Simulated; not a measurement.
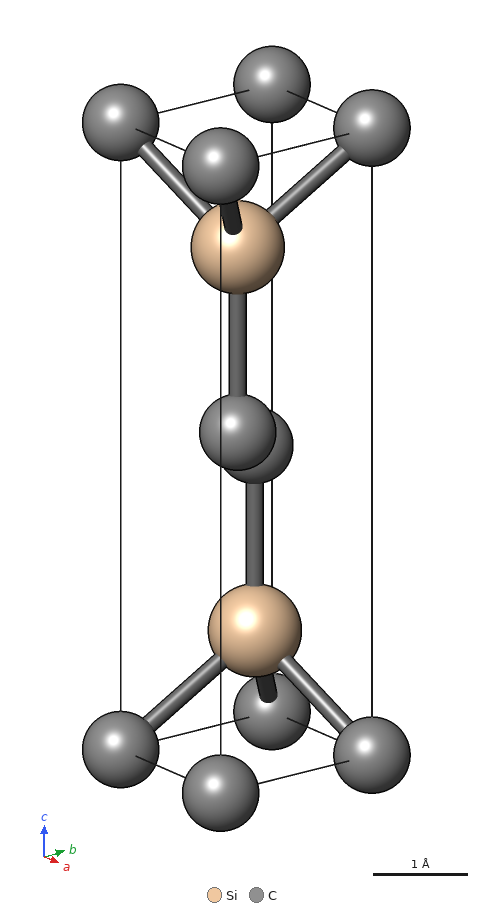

View slightly off an axis, drawn as a ball-and-stick model. The edges of the conventional unit cell are marked. Cell: a = 2.72 Å, b = 2.72 Å, c = 6.86 Å, α = 90.00°, β = 90.00°, γ = 120.00°.

Its origin is a structure type filled with these elements by a generator (whether the compound takes this form wasn't checked). Earlier steps of the study, as a rule a relaxation of our own, may have changed the cell and positions, so they can lie some per cent off the listed ones. A calculation with the program used it as input.

Caption:

The structure is one of Si$_{2}$C$_{3}$. It is primitive hexagonal, space group P-3m1 (No. 164). Atoms per cell: 5 (2 Si, 3 C). Si is linked to four C at about 2.0 Å. C takes two kinds of site: 2d with three C and one Si in a distorted tetrahedral arrangement (about 1.6 Å to C, 2.0 Å to Si); 1a with six Si in an octahedral arrangement at about 2.0 Å. The bonds build a three-dimensional framework.

Calculation details: DFT PBE, scalar-relativistic, plane waves, PAW; an energy cutoff of 420 eV, an 18×18×6 grid in reciprocal space, Gaussian smearing of 0.1 eV, no spin polarisation.

How large a gap does the method give, if there is one?

No gap: in this calculation bands cross the Fermi level.

What does a Bader analysis give?

Si +1.98 e; C -2.99 to -0.49 e.

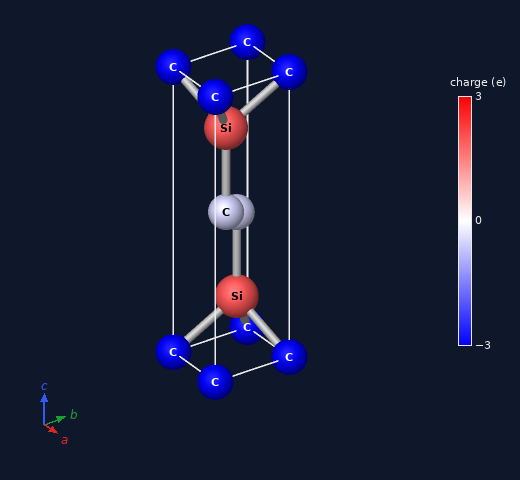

The atoms coloured by those charges. The run's cell of 5 atoms is drawn.

Is this the optimised geometry for these settings?

Yes. All forces vanish to within 0.01 eV/Å. The pressure is 0.0 GPa, close to zero.

Time and hardware: the PBE single point behind this (5 atoms in its input) took 2.6 min of wall time on one thread of AMD EPYC (Zen 3), with a peak memory of 0.5 GiB. Command: `dft run input.yaml --threads 1 --pin off --max-ram 2560MiB --backend cpu --events-out ev --progress --plain --runs-dir out`. The host was shared, so the time is rough. The program was a development build.
